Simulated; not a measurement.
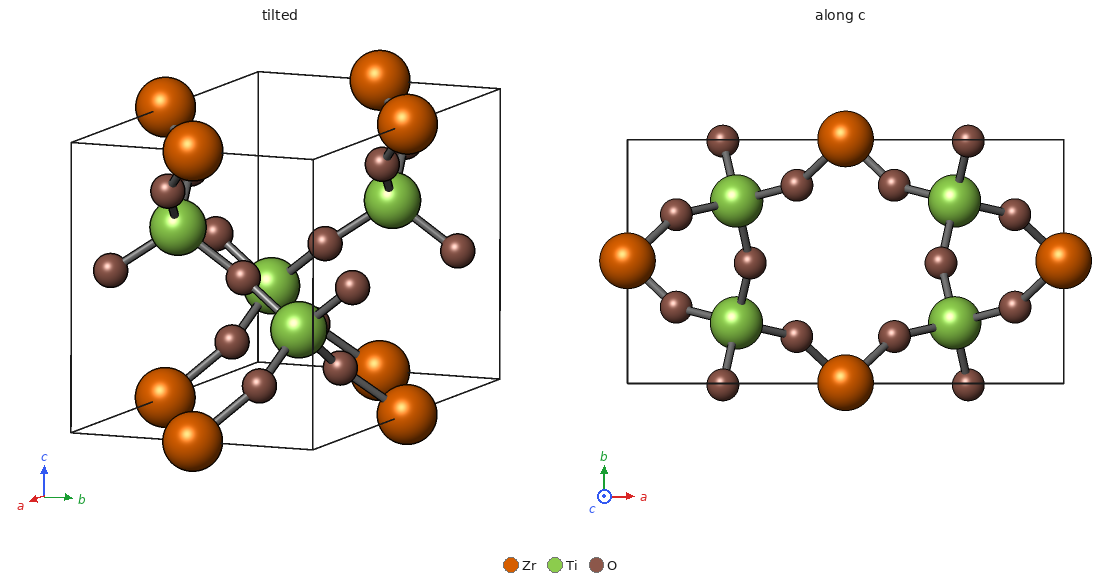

The crystal in a ball-and-stick representation, seen slightly off an axis and along the c axis. Lines trace the edges of the conventional unit cell.

ZrTi$_{2}$O$_{6}$, space group C2 (No. 5), a = 10.402 Å, b = 5.813 Å, c = 6.488 Å, α = 90.00°, β = 90.20°, γ = 90.00°. The initial geometry was a structure type filled with these elements by a generator (whether the compound takes this form wasn't checked). Earlier steps of the study may have refined or changed the cell and positions. The program was used for an electronic-structure calculation on it.

This one geometry was computed with an electronic-structure code (DFT, plane waves, PAW) at three levels of theory: PBE, PBEsol and r2SCAN.

**Which level gives the highest pressure at this volume, and what does that say about its equilibrium volume?**

Highest: PBE (0.0 GPa), which points to the largest equilibrium volume. Lowest, with the smallest volume: PBEsol (-2.3 GPa). Levels within 0.5 GPa of each other can't be told apart.

**How does the band gap change with the level of theory?**

PBEsol: a gap of 3.63 eV, indirect; PBE: a gap of 3.67 eV, indirect; r2SCAN: a gap of 4.13 eV, indirect.

**Collect the results in a table.**

| level | cutoff (eV) | k-mesh of the run's cell | gap (eV) | pressure (GPa) |
| --- | --- | --- | --- | --- |
| PBE | 420 | 6×6×4 | 3.67 | 0.0 |
| PBEsol | 420 | 6×6×4 | 3.63 | -2.3 |
| r2SCAN | 500 | 6×6×4 | 4.13 | -1.8 |

Gaps are taken on the k-mesh or band path of each run.

Wall times with 9 atoms in the input: PBEsol single point, 52 s; PBE single point, 58 s; r2SCAN single point, 71 s. They ran on 4 threads of Intel Xeon 6975P-C (Granite Rapids). Launch command: `dft run input.yaml --threads 4 --pin off --max-ram 8192MiB --backend cpu --events-out ev --progress --plain --runs-dir out`. The times give a sense of scale, and aren't a controlled comparison. The hosts were shared with other jobs. The program was a development build.
